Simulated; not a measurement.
Structure (in its standard cell), the end point of a relaxation with DFT, RPBE, plane waves (420 eV) with PAW, scalar-relativistic; the starting structure was generated, so it need not be a known form of this composition:

```cif
data_structure
_symmetry_space_group_name_H-M 'Cmcm'
_symmetry_Int_Tables_number 63
_cell_length_a 2.7436
_cell_length_b 6.6083
_cell_length_c 3.7550
_cell_angle_alpha 90.000
_cell_angle_beta 90.000
_cell_angle_gamma 90.000
_cell_volume 68.08
loop_
_atom_site_label
_atom_site_type_symbol
_atom_site_symmetry_multiplicity
_atom_site_Wyckoff_symbol
_atom_site_fract_x
_atom_site_fract_y
_atom_site_fract_z
_atom_site_occupancy
Pt1 Pt 4 c 0.50000 0.14092 0.25000 1
```

What does the kinematic electron diffraction pattern along [201] look like at 120 kV (B = 0.8 Å²)?

The spots form a centred rectangular net whose two shortest vectors correspond to d = 3.30 Å and 1.51 Å, 76.8° apart. They are 0 2 0 and 1 1 -2. The pattern has symmetry 2mm. The lattice centring (C) removes all reflections that break h + k = 2n.

Strongest reflections with d > 0.80 Å, one of each family (|F|² from tabulated Gaussian fits of the electron scattering factors, times a small damping for the curvature of the Ewald sphere):

```csv
hkl,d (Å),I (strongest = 100)
0 4 0,1.652,100
1 3 -2,1.267,49
1 1 -2,1.509,39
1 7 -2,0.806,14
0 6 0,1.101,14
0 2 0,3.304,13
```

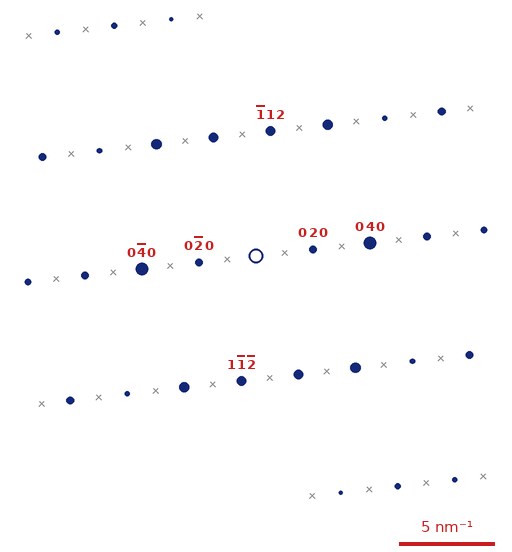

Calculated pattern, seen from the source side with [201] pointing towards the source; crosses mark the places of extinct reflections.

Cost: the RPBE relaxation behind this (2 atoms in its input) took 76 s (wall time) on 2 threads of AMD EPYC 7R13 (Zen 3). Launch command: `dft run input.yaml --threads 2 --pin off --max-ram 5120MiB --backend cpu --events-out ev --progress --plain --runs-dir out`. The host was shared with other jobs. The program was a development build.
